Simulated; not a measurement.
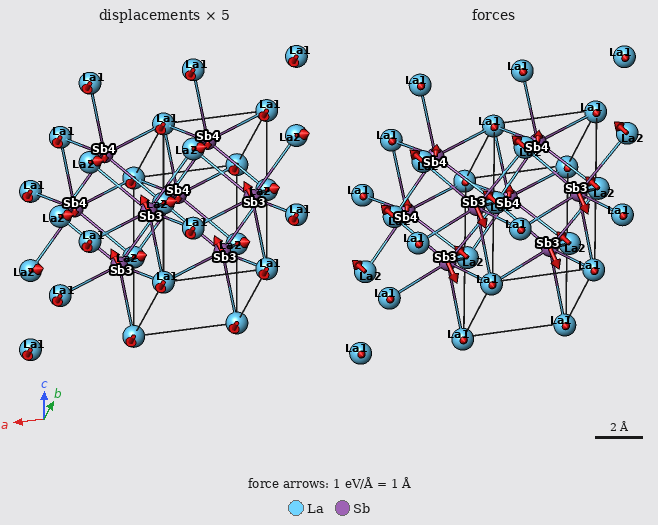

Left: a crystal of LaSb (built on the NiAs type), with red arrows for the displacements applied to it (without the part that the change of the cell carries along). Right: the displaced structure with the computed forces. Besides, the cell is strained by +0.8 % roughly along [1 3 1], +0.3 % along [2 1 −1], −2.2 % roughly along [2 −1 1] (volume −1.1 %). The picture is a ball-and-stick view of the cell of the calculation, repeated 2 × 2 × 1 with one cell outlined, seen from a free direction.

The calculation used DFT PBE, scalar-relativistic, plane waves, PAW. Set-up: plane-wave cutoff 420 eV; k-point mesh 8 × 8 × 4; occupations gaussian; smearing width 0.05 eV; no spin polarisation.

**Where do the forces point?**

Atoms are displaced by up to 0.19 Å (root mean square over those that move 0.16 Å) relative to the cell: La2 0.19 Å along [−2 3 −1], Sb3 0.16 Å roughly along [1 1 1]. No relaxation follows. The energy rises by 53.2 meV per atom. The pressure goes from 0.0 to 1.2 GPa. The principal stresses (compression positive) are 3.0 GPa along [3 1 1], 0.4 GPa roughly along [1 −1 −1], 0.2 GPa roughly along [2 3 −1]. The largest force is 1.1 eV/Å, on Sb3, along [−2 −1 −2]. The forces mostly point back along the displacements (cosine −0.78). Both are metals. Some distances before and after: La–Sb 3.318 → 3.035 to 3.607 Å. The space group (tolerance 0.01 Å) goes from P6_3/mmc (No. 194) to P1 (No. 1).

Wall time of the runs with 4 atoms in the input: PBE cell relaxation, 12 s; PBE single point, 37 s. They ran on 2 threads of Arm Neoverse V2. Launch command: `dft run input.yaml --threads 2 --pin off --max-ram 2662MiB --backend cpu --events-out ev --progress --plain --runs-dir out`. This isn't a like-for-like benchmark. The hosts were shared, and the program was a development build.
